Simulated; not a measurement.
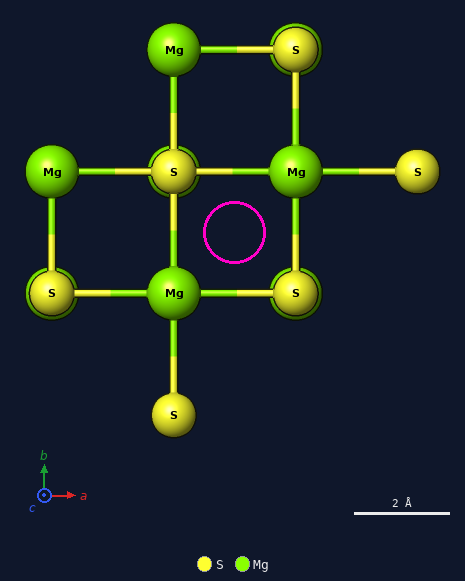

Perfect MgS. Style: ball-and-stick. Shown: the atoms within 4.6 Å of one point, in a slice 4.2 Å thick across the line of sight, along the c axis.

Theory: DFT, PBEsol, PAW, plane waves. (plane-wave cutoff 420 eV; k-point mesh 1 × 1 × 1; mesh shifted by (0.25, 0.25, 0.25); no spin polarisation) Fermi-Dirac smearing of 0.01 eV. The axes drawn are those of the host's conventional cell.

An extra sulfur atom is put between the host's atoms (an interstitial) at the ringed place, in charge state 0. The supercell has 64 sites, and the atoms are relaxed at the host's cell.

Question: Predict the relaxed surroundings of the defect.

Answer: The S atom starts at a place that has, in the undisturbed host, about 4 Mg at 2.24 Å, 4 S at 2.24 to 2.25 Å around it and ends with 1 S at 2.00 Å, 3 Mg at 2.36 to 2.38 Å. Of the host's atoms, a sulfur atom moves furthest from its site, by 1.00 Å. The S atom itself moves about 1.22 Å from where it was put, the exact value depending on how a shift of the host is counted.

The relaxed defect, seen from the same direction:

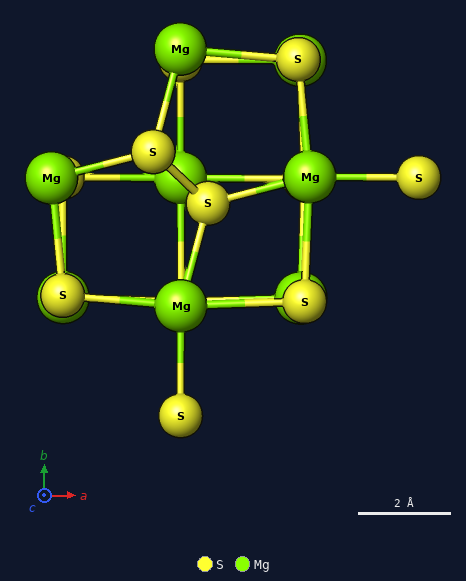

A run of the PBEsol relaxation behind this (65 atoms in its input) took 8.2 s of wall time on one NVIDIA GB200 GPU, with 8 threads of Arm Neoverse V2. Launch command: `dft run in.yaml --threads 8 --pin off --max-ram 118750MiB --runs-dir r --events-out ev --progress --plain --backend cuda --devices 0, --max-vram 170GiB`. The machine was shared, and the program was a development build.
